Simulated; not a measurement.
## K: one change and its effect

System: K (Pm-3m, 1 atom in the cell).
Method of run A: DFT, r2SCAN, plane waves (500 eV) with PAW, scalar-relativistic, no spin polarisation.

The geometry comes from this level: r2SCAN. Text and figures count atoms from 1; the logs count them from 0 in places.

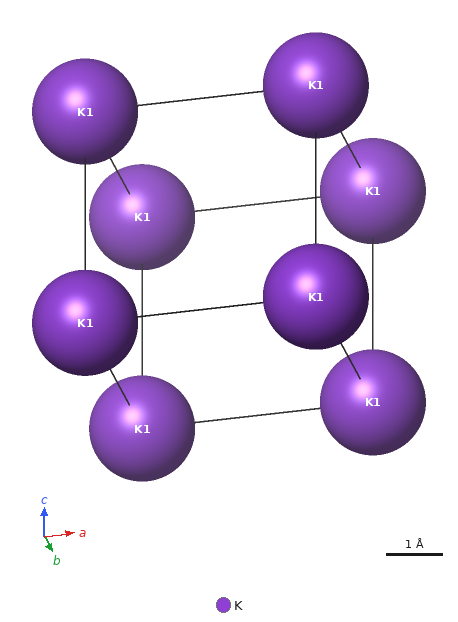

**Figure 1.** The structure as given in the input (spheres-only view of the cell of the calculation, seen at an oblique angle; atoms are numbered from 1 in the order of the input).

## The input, run A
```yaml
crystal:
  lattice:
    - [4.2986542758, 0.0, 0.0]
    - [0.0, 4.2986542758, 0.0]
    - [0.0, 0.0, 4.2986542758]
  atoms:
    - { symbol: K, position: [0.0, 0.0, 0.0] }
hamiltonian:
  xc: r2scan
  pseudopotentials:
    kind: paw
    paw:
      K: "pseudopotentials/K.paw"
basis:
  ecutwfc: 500
  fft_grid_basis: typed
kpoints:
  mp_grid: { grid: [4, 4, 4], shift: [0, 0, 0] }
magnetization:
  spin_polarized: false
scf:
  occupations: { method: fermi_dirac, width: 0.1 }
```

Command:
```bash
dft run input.yaml --threads 4 --pin off --max-ram 8192MiB --backend cpu --events-out ev --progress --plain --runs-dir out
```

Hardware: 4 threads of Arm Neoverse V1, 24 GiB of memory available, shared host.

## Output, shortened to warnings, some set-up lines, iterations and results (run A)
```
Basis set: ecut = 500 eV, 2007 PW (Γ), exchange–correlation on 128×128×128 points (64 copies of the dense FFT grid, shifted against one another)
Symmetry: 48 space group operations
k-points: 10 of 64
Initial density: superposition of atomic densities (neutral atoms: chi_scale 0, normalization atom), corrected by the library's trained network
[...]
SCF iter   1: F=—  HF=-1542.388631 eV  |F-HF|=—  |Δ(HF+E_count)|=         —  Δρ=2.32e-3  dr2=3.34e-3  dr2_τ=1.28e-4  ethr=1.77e-3  ⟨swp⟩=4.8  Hψ=648  notcnv=0
SCF iter   2: F=—  HF=-1542.388235 eV  |F-HF|=—  |Δ(HF+E_count)|=   3.95e-4  Δρ=1.09e-3  dr2=6.91e-4  dr2_τ=1.84e-5  ethr=3.71e-5  ⟨swp⟩=2.9  Hψ=246  notcnv=0
SCF iter   3: F=—  HF=-1542.389008 eV  |F-HF|=—  |Δ(HF+E_count)|=   7.72e-4  Δρ=1.50e-4  dr2=2.79e-5  dr2_τ=4.61e-6  ethr=7.68e-6  ⟨swp⟩=2.8  Hψ=133  notcnv=0
SCF iter   4: F=—  HF=-1542.389012 eV  |F-HF|=—  |Δ(HF+E_count)|=   3.80e-6  Δρ=3.33e-5  dr2=1.88e-7  dr2_τ=3.90e-8  ethr=3.10e-7  ⟨swp⟩=2.6  Hψ=140  notcnv=0
SCF iter   5: F=-1542.389011 eV  HF=-1542.389011 eV  |F-HF|=6.98e-10  |Δ(HF+E_count)|=   1.95e-8  Δρ=3.14e-6  dr2=7.76e-9  dr2_τ=3.94e-10  ethr=2.09e-9  ⟨swp⟩=2.3  Hψ=137  …
SCF iter   6: F=-1542.389011 eV  HF=-1542.389011 eV  |F-HF|=2.09e-10  |Δ(HF+E_count)|=   1.32e-9  Δρ=4.64e-7  dr2=1.99e-10  dr2_τ=2.23e-11  ethr=8.63e-11  ⟨swp⟩=1.0  Hψ=260  …
SCF 1 converged in 6 iterations: F = -1542.389011 eV  dr2 = 1.99e-10
SCF converged after 6 iterations
Free energy (F): -1542.389011 eV
Harris-Foulkes:  -1542.389011 eV  (|F-HF|=2.09e-10)
Internal energy: -1542.366639 eV  (E = F + TS)
E sigma→0 (E₀):  -1542.377825 eV
Entropy (-TS):   -0.022373 eV (-22.373 meV/atom)
Fermi energy:    1.718783 eV
--- Per-component energies (eV) ---
  E_band       = -153.823123
  E_kinetic    = 252.068069
  E_local      = -783.313323  (includes V_loc(G=0)·N_el)
  E_nonlocal   = 12.773461
  E_hartree    = 281.278296
  E_xc         = -132.155793
  E_vxc        = -183.912814  (∫ρ·V_xc dr)
  E_paw        = -787.893451  (= ΣΔE_a)
  E_vpaw       = -25.168442  (= ΣTr[D̂ρ^β])
  E_aug_tail   = -0.000002  (compensation charges beyond the density's cutoff)
  E_vtau       = 11.173693  (kinetic-family band-sum trace: ∫τ·v_τ [+ j·A + Jᵃ·Aᵃ] dr)
  E_ewald      = -384.927711
  E_core_change = -0.196185  (= ΣΔE_core)
  E_smearing   = -0.022373  (= −TS)
  E_closure    = 0.000000  (closes the sum)
  Σ components = -1542.389011   (vs F -1542.389011, Δ=0.00e0)
```

Run B used a changed input.

## The two runs side by side

```tsv
quantity	run A	run B
outcome	converged	converged
free energy per atom (eV)	−1542.3890	−1542.3031
energy per atom, smearing taken to zero (eV)	−1542.3778	−1542.2985
SCF iterations	6	33
irreducible k-points	10	10
plane waves at Γ	2007	2007
wall time (shared host)	0.57 s	11 s
```

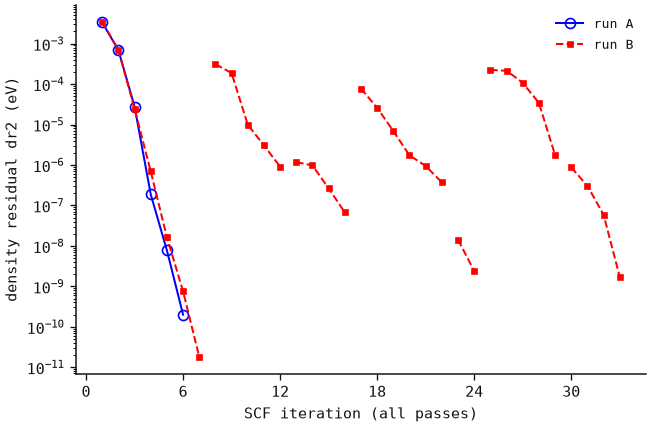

**Figure 2.** Convergence of the two runs: density residual dr2 against the SCF iteration. A break in a curve parts two SCF passes. Run A takes 6 iterations in all, and run B takes 33.

What was changed in the input?

The change (lines with − go, lines with + come):
```diff
-  xc: r2scan
+  xc: r2scan0
```

The total energies belong to different methods, so their difference says nothing on which is more stable or more accurate. The functional changes from r2SCAN to r2scan0. The SCF takes 33 iterations against 6.

## Output, shortened to warnings, some set-up lines, iterations and results (run B)
```
Basis set: ecut = 500 eV, 2007 PW (Γ), exchange–correlation on 128×128×128 points (64 copies of the dense FFT grid, shifted against one another)
Symmetry: 48 space group operations
k-points: 10 of 64
Initial density: superposition of atomic densities (neutral atoms: chi_scale 0, normalization atom), corrected by the library's trained network
[...]
SCF iter   1: F=—  HF=-1542.388664 eV  |F-HF|=—  |Δ(HF+E_count)|=         —  Δρ=2.36e-3  dr2=3.48e-3  dr2_τ=1.29e-4  ethr=1.77e-3  ⟨swp⟩=11.4  Hψ=581  notcnv=0
SCF iter   2: F=—  HF=-1542.388318 eV  |F-HF|=—  |Δ(HF+E_count)|=   3.46e-4  Δρ=1.10e-3  dr2=6.99e-4  dr2_τ=1.65e-5  ethr=3.87e-5  ⟨swp⟩=3.0  Hψ=198  notcnv=0
SCF iter   3: F=—  HF=-1542.389099 eV  |F-HF|=—  |Δ(HF+E_count)|=   7.80e-4  Δρ=1.35e-4  dr2=2.47e-5  dr2_τ=3.49e-7  ethr=2.67e-7  ⟨swp⟩=3.0  Hψ=331  notcnv=0
SCF iter   4: F=—  HF=-1542.389099 eV  |F-HF|=—  |Δ(HF+E_count)|=   6.87e-7  Δρ=3.28e-5  dr2=6.92e-7  dr2_τ=1.37e-7  ethr=2.67e-7  ⟨swp⟩=3.0  Hψ=157  notcnv=0
SCF iter   5: F=—  HF=-1542.389098 eV  |F-HF|=—  |Δ(HF+E_count)|=   9.48e-7  Δρ=6.23e-6  dr2=1.64e-8  dr2_τ=3.57e-9  ethr=7.69e-9  ⟨swp⟩=3.5  Hψ=176  notcnv=0
[... 30 lines ...]
SCF iter   1: F=—  HF=-1542.303071 eV  |F-HF|=—  |Δ(HF+E_count)|=         —  Δρ=6.31e-6  dr2=8.72e-7  dr2_τ=5.79e-10  ethr=1.99e-7  ⟨swp⟩=3.8  Hψ=234  notcnv=0
SCF iter   2: F=—  HF=-1542.303072 eV  |F-HF|=—  |Δ(HF+E_count)|=   1.38e-6  Δρ=4.33e-6  dr2=3.06e-7  dr2_τ=5.33e-10  ethr=1.33e-9  ⟨swp⟩=3.6  Hψ=163  notcnv=0  defer=1
SCF iter   3: F=—  HF=-1542.303073 eV  |F-HF|=—  |Δ(HF+E_count)|=   6.56e-7  Δρ=4.60e-6  dr2=5.91e-8  dr2_τ=5.82e-10  ethr=6.16e-10  ⟨swp⟩=3.2  Hψ=171  notcnv=0  defer=3
SCF iter   4: F=-1542.303073 eV  HF=-1542.303073 eV  |F-HF|=7.80e-11  |Δ(HF+E_count)|=   1.09e-7  Δρ=3.02e-7  dr2=1.72e-9  dr2_τ=2.01e-12  ethr=1.00e-12  ⟨swp⟩=4.0  Hψ=348  …
SCF 7 converged in 4 iterations: F = -1542.303073 eV  dr2 = 1.72e-9
hybrid outer 2: dexx = +5.514e-6 eV, tail = 8.48e-9 eV, Δε = 8.74e-3 eV (about 2.91e-4 eV left of the loop's levels)
exact exchange: an outer loop of this run ended on a state whose frontier levels can be filled otherwise, and a further loop was made from that state with electrons moved between them. It converged no lower than the two loops' stops tell apart, in 9 SCF iterations, so its state is not used
hybrid SCF converged: 2 outer / 9 inner (+7 warm-up), last move |dexx| = 5.82e-7 eV, tail = 1.61e-7 eV
Stability not checked: this state was not tested for a lower state beside it, because the functional holds exact exchange (a hybrid, or Hartree-Fock), whose exchange loop this test does not read (fock_operator; see scf.lower_state_search)
Free energy (F): -1542.303073 eV
Frozen-core exchange: fock
Harris-Foulkes:  -1542.303073 eV  (|F-HF|=1.97e-8)
Internal energy: -1542.293926 eV  (E = F + TS)
E sigma→0 (E₀):  -1542.298499 eV
Entropy (-TS):   -0.009147 eV (-9.147 meV/atom)
Fermi energy:    1.696902 eV
--- Per-component energies (eV) ---
  E_band       = -170.861254
  E_kinetic    = 252.071182
  E_local      = -783.448636  (includes V_loc(G=0)·N_el)
  E_nonlocal   = 12.857577
  E_hartree    = 281.390235
  E_xc         = -101.669963
  E_vxc        = -138.995057  (∫ρ·V_xc dr)
  E_exx        = -27.106782  (= α·E_x^exact, valence–valence)
  E_paw        = -791.196257  (= ΣΔE_a)
  E_vpaw       = -29.213955  (= ΣTr[D̂ρ^β])
  E_aug_tail   = -0.000002  (compensation charges beyond the density's cutoff)
  E_vtau       = 7.296999  (kinetic-family band-sum trace: ∫τ·v_τ [+ j·A + Jᵃ·Aᵃ] dr)
  E_ewald      = -384.927711
  E_core_change = -0.263569  (= ΣΔE_core)
  E_smearing   = -0.009147  (= −TS)
  E_closure    = -0.000000  (closes the sum)
  Σ components = -1542.303073   (vs F -1542.303073, Δ=0.00e0)
  guard bands above this table: 2 of the run's 9 bands. The solve was not asked for them (output.publish_guard_bands: true or output.eigenvalues: true publishes all)
```
